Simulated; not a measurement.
Structure (in its standard cell), the input geometry of an electronic-structure calculation (not necessarily at equilibrium); the starting structure was generated, so it need not be a known form of this composition:

Space group Im-3m (No. 229). a = 3.111 Å, b = 3.111 Å, c = 3.111 Å, α = 90.00°, β = 90.00°, γ = 90.00°
| atom | site | symmetry | x | y | z |
| --- | --- | --- | --- | --- | --- |
| Pt | 2a | m-3m | 0.0000 | 0.0000 | 0.0000 |

What does the kinematic electron diffraction pattern along [001] look like at 80 kV (B = 0.5 Å²)?

Answer. The spots form a square net with both shortest vectors at d = 2.20 Å, 90.0° apart. They are 1 -1 0 and 1 1 0. The pattern has symmetry 4mm. The lattice centring (I) removes all reflections that break h + k + l = 2n.

Strongest reflections with d > 0.80 Å, one of each family (|F|² from tabulated Gaussian fits of the electron scattering factors, times a small damping for the curvature of the Ewald sphere):

```
  hkl  d (Å)  I (strongest = 100)
1 1 0  2.200                  100
2 0 0  1.556                   54
2 2 0  1.100                   23
3 1 0  0.984                   17
```

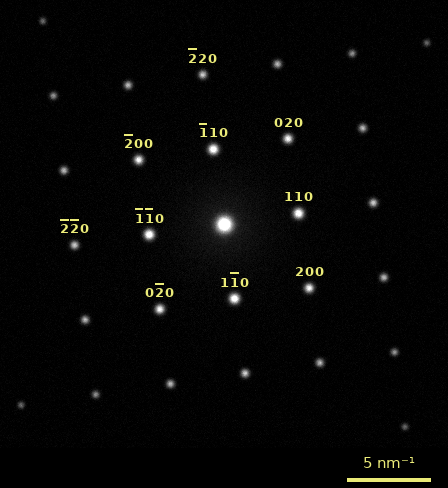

Calculated pattern, seen from the source side with [001] pointing towards the source.

The PBE single point behind this needed 0.32 s of wall time on 2 threads (processor not recorded). The program was a development build.
